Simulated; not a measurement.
Si$_{22}$ZrO$_{48}$: several calculations on one system

Part 1: Relaxation

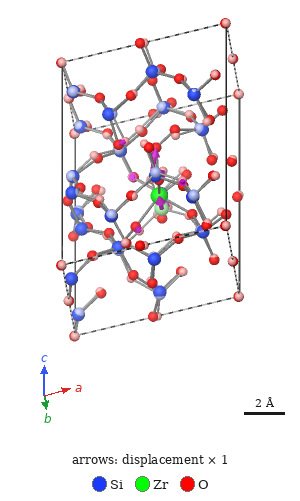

This is a relaxation of a defect cell of composition Si$_{22}$ZrO$_{48}$. The starting structure is drawn faded, the final one solid; purple arrows show the displacements, at their true length.

The picture is a ball-and-stick view of the cell of the calculation (origin shifted), seen from a free direction.

Level of theory: DFT, PBEsol, PAW, plane waves. (plane-wave cutoff 420 eV; k-point mesh 1 × 1 × 1; mesh shifted by (0.25, 0.25, 0.25); collinear spin; atoms relaxed in a fixed cell; force threshold 0.03 eV/Å; at most 80 steps)

Question: Describe the change and its energy.

Answer: An O atom moves most: 1.67 Å along [1 −2 3]. Largest moves by element: O 1.67 Å, Zr 0.96 Å, Si 0.28 Å. The lattice vectors keep their values. Some distances before and after: O–Zr 3.539 → 2.179 Å, O–O 2.622 → 1.321 Å, O–Zr 1.633 → 2.434 Å, O–Zr 1.619 → 2.029 Å. New near contacts form, among them: O–O (2.62 → 1.32 Å), O–Zr (3.54 → 2.18 Å). Among the angles between lasting bonds that change: O–Zr–O 110.0° → 138.9°, Si–O–Zr 144.6° → 171.3°, Si–O–Si 142.4° → 164.6°. Over 33 geometry steps the energy falls by 13.919 eV per cell of the calculation. Largest force component: 15 eV/Å at the start, 0.019 eV/Å at the end. The program noted that the starting moments weren't kept. The run took 36 s on 1 × NVIDIA GB200 with 8 threads of Arm Neoverse-V2, peak memory 1.9 GiB.

Part 2: Relaxation

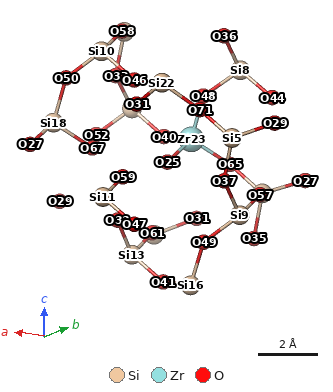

Starting structure of a defect cell of composition Si22ZrO48. The picture is a ball-and-stick view of the atoms within 5.0 Å of the atom that moves most (axes of the cell of the calculation, reduced to other axes (origin shifted)), seen from a free direction. Lengths and directions refer to the drawn axes.

The calculation used DFT, PBEsol, PAW, plane waves.

Settings: plane-wave cutoff 420 eV; k-point mesh 1 × 1 × 1; mesh shifted by (0.25, 0.25, 0.25); collinear spin; atoms relaxed in a fixed cell; force threshold 0.03 eV/Å; at most 80 steps.

```xyz
71
Lattice="9.9016 0.0000 0.0000 -4.9508 8.5751 0.0000 0.0000 0.0000 10.8859" Properties=species:S:1:pos:R:3 pbc="T T T"
Si   -2.6193    8.5639    1.8478
Si   -0.1751    4.3144    1.7823
Si   -0.1555    4.2836    7.2183
Si    7.2565    0.0324    1.8417
Si    2.3362    8.5730    7.2800
Si    4.8492    4.3085    1.8248
Si    4.8250    4.2757    7.2957
Si   -1.1466    2.0576    3.6343
Si   -1.1441    2.0328    9.0650
Si   -3.6235    6.2793    3.6239
Si   -3.6444    6.3319    9.0640
Si    3.8099    2.0229    3.6098
Si    3.7806    1.9889    9.1007
Si    1.3287    6.3039    3.6216
Si    1.3432    6.3031    9.0697
Si    1.3336    2.2680   10.8831
Si   -1.1672    6.5192   10.8756
Si   -1.1520    6.5694    5.4670
Si    6.2618    2.2783    0.0196
Si    6.2861    2.2547    5.4389
Si    3.8002    6.5177   10.8572
Si    3.7695    6.5846    5.4399
Zr    1.3011    2.2695    5.4282
O     1.3895    1.1541    1.1536
O     1.3967    1.1533    6.6159
O    -1.0773    5.4413    1.1639
O    -1.0860    5.4482    6.6296
O     6.3343    1.1062    1.1479
O     6.3440    1.1350    6.6273
O     3.8668    5.4218    1.1677
O     3.8722    5.3970    6.5994
O     3.2976    0.6157    2.9928
O     3.2347    0.6381    8.4139
O     0.8062    4.9308    2.9831
O     0.8069    4.9275    8.4106
O     8.2199    0.6243    2.9727
O     8.2207    0.6341    8.3964
O     5.7020    4.9211    2.9995
O     5.7585    4.9405    8.3980
O     2.7842    2.5192    4.8009
O     2.8077    2.5025   10.2425
O     0.3025    6.8036    4.7887
O     0.3104    6.7940   10.2247
O     7.7196    2.5415    4.8038
O     7.7214    2.5424   10.2201
O     5.2277    6.7913    4.8399
O     5.2418    6.8051   10.2306
O     0.2936    1.7619    4.2706
O     0.2886    1.7719    9.7376
O    -2.1729    6.0803    4.2552
O    -2.1778    6.0719    9.7379
O     5.2317    1.7698    4.2493
O     5.2851    1.8471    9.6977
O     2.8048    6.0623    4.2782
O     2.7968    6.0232    9.7028
O    -1.1290    3.1396    2.4685
O    -1.0728    3.1442    7.9090
O    -3.5499    7.4096    2.4735
O    -3.5745    7.4247    7.9296
O     3.8792    3.1375    2.4844
O     3.8661    3.1171    7.8878
O     1.3900    7.4276    2.4868
O     1.3756    7.4166    7.9115
O     0.8082    3.6785    0.6413
O     0.7574    3.6524    6.0722
O    -1.6816    7.8997    0.6430
O    -1.6613    7.9947    6.0984
O     5.7225    3.6443    0.6498
O     5.7359    3.6771    6.0893
O     3.3016    7.9226    0.6747
O     3.2601    7.9536    6.1474
```

Q: Predict the outcome.

A: The largest move is that of O25, 1.68 Å along [2 −1 −3]. By element the largest moves are O 1.68 Å, Zr 0.97 Å, Si 0.28 Å. The lattice vectors keep their values. Some distances before and after: Zr23–O67 3.539 → 2.178 Å, O25–O33 2.622 → 1.320 Å, Zr23–O25 1.633 → 2.438 Å, Zr23–O65 1.619 → 2.030 Å. New near contacts form, among them: O25–O33 (2.62 → 1.32 Å), Zr23–O67 (3.54 → 2.18 Å). Among the angles between lasting bonds that change: O25–Zr23–O48 110.0° → 139.3°, Si3–O65–Zr23 144.6° → 171.8°, Si3–O27–Si18 142.4° → 164.5°. The energy falls by 13.918 eV per cell of the calculation in 33 geometry steps. Largest force component: 15 eV/Å at the start, 0.03 eV/Å at the end. The program noted that the starting moments weren't kept. Cost: 36 s on 1 × NVIDIA GB200 with 8 threads of Arm Neoverse-V2, peak memory 2 GiB.

The end point in the same view:

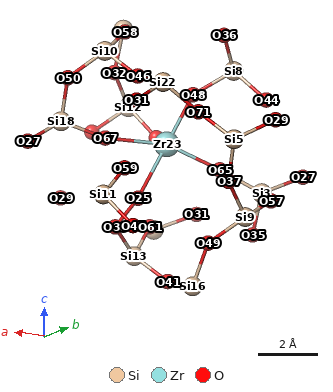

Part 3: Defect

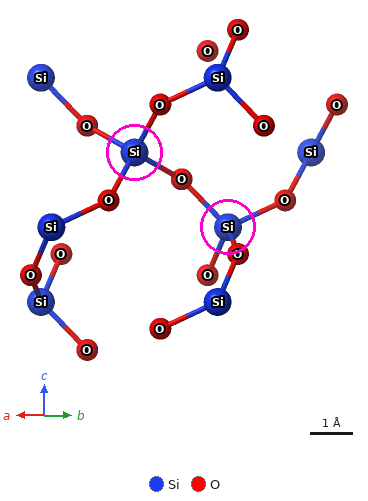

Perfect SiO$_{2}$. The picture is a ball-and-stick view of the atoms within 4.6 Å of one point, in a slice 4.2 Å thick across the line of sight, seen along [110].

These are results of DFT, PBEsol, PAW, plane waves, not measurements. Settings: plane-wave cutoff 420 eV; k-point mesh 1 × 1 × 1; mesh shifted by (0.25, 0.25, 0.25); collinear spin. Fermi-Dirac smearing of 0.01 eV. The axes drawn are those of the host's conventional cell.

A silicon atom is replaced by zirconium and a silicon atom is taken out (a vacancy), the two sites 3.1 Å apart at the ringed places, in charge state 0. The supercell has 72 sites, and the atoms are relaxed at the host's cell.

**Predict the relaxed surroundings of the defect.**

In the host the Si atom has 4 O at 1.62 Å; the Zr atom ends with 4 O at 1.91 to 2.18 Å. Around the empty Si site the host had 4 O at 1.62 Å; after relaxation the nearest atoms are 1 O at 0.87 Å. Of the host's atoms, an oxygen atom moves furthest from its site, by 1.72 Å. The Zr atom itself moves about 1.00 Å from where it was put, the exact value depending on how a shift of the host is counted. The cell's net moment is 2.00 μB.

The relaxed defect, seen from the same direction:

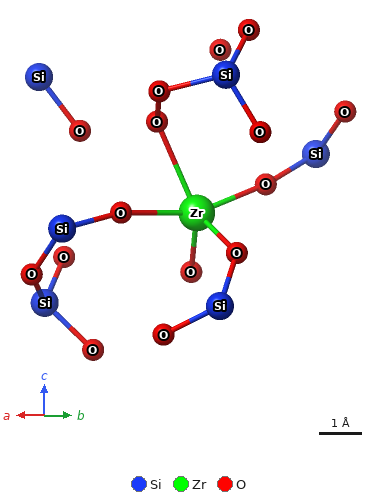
